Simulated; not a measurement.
System: CuO, space group R-3m (No. 166) (cell built by us, not taken from a database).

Starting cell:
```xyz
4
Lattice="1.5039 0.8683 5.7627 -1.5039 0.8683 5.7627 0.0000 -1.7365 5.7627" Properties=species:S:1:pos:R:3 pbc="T T T"
Cu    0.0000    0.0000    0.0000
Cu    0.0000    0.0000    8.6441
O     0.0000    0.0000    1.8427
O     0.0000    0.0000   15.4455
```

Calculation: several magnetic starts of one crystal ranked at fixed atoms, signs over the magnetic atoms (u up, d down), a propagation vector with a half doubling the cell with reversed moments; plane-wave DFT of a periodic cell, U on orthogonalised atomic d orbitals. Level: PBE. Hubbard U_eff: Cu 4 eV.

cell charge 0 e; exact exchange fraction 0; potentials PAW default; wave cutoff 420 eV; k mesh 18x18x18; occupation rule Gaussian; occupation width 0.1 eV.

The k mesh is that of the cell as given; doubled cells use half as many points along the doubled vectors; key: 1 = non-magnetic; 2 = ferromagnetic; 3 = parallel large; 4 = antiferromagnetic doubled q=(1/2 1/2 1/2); 5 = parallel small.

What does the calculation give for the energy above the lowest of each magnetic start?

Among these starts the lowest is no. 4; the next, no. 5, is 1.7 meV/atom higher.

```json
{"magnetic start": "no. 1", "energy above the lowest (meV/atom)": "54.8", "largest site moment (μB)": "0.000", "final order": "non-magnetic"}
{"magnetic start": "no. 2", "energy above the lowest (meV/atom)": "1.7", "largest site moment (μB)": "0.807", "final order": "ferromagnetic"}
{"magnetic start": "no. 3", "energy above the lowest (meV/atom)": "1.7", "largest site moment (μB)": "0.807", "final order": "ferromagnetic"}
{"magnetic start": "no. 4", "energy above the lowest (meV/atom)": "0.0", "largest site moment (μB)": "0.828", "final order": "antiferromagnetic"}
{"magnetic start": "no. 5", "energy above the lowest (meV/atom)": "1.7", "largest site moment (μB)": "0.807", "final order": "ferromagnetic"}
```

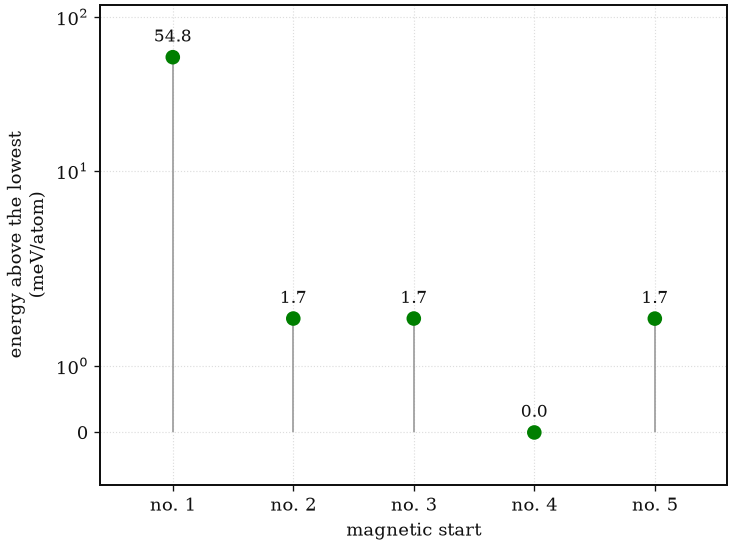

The energy axis is linear near zero and logarithmic beyond.

Note: filled bands differ between k-points; the state may not be the lowest.

Run times: 5 timed runs behind this (PBE+U single point; inputs of 4 to 8 atoms) took 75 s to 4.4 min of wall time each (median 4.1 min), on one thread of Arm Neoverse V1. Launch command: `dft run input.yaml --threads 1 --pin off --max-ram 2560MiB --backend cpu --events-out ev --progress --plain --runs-dir out`. The hosts were shared, and the program was a development build.
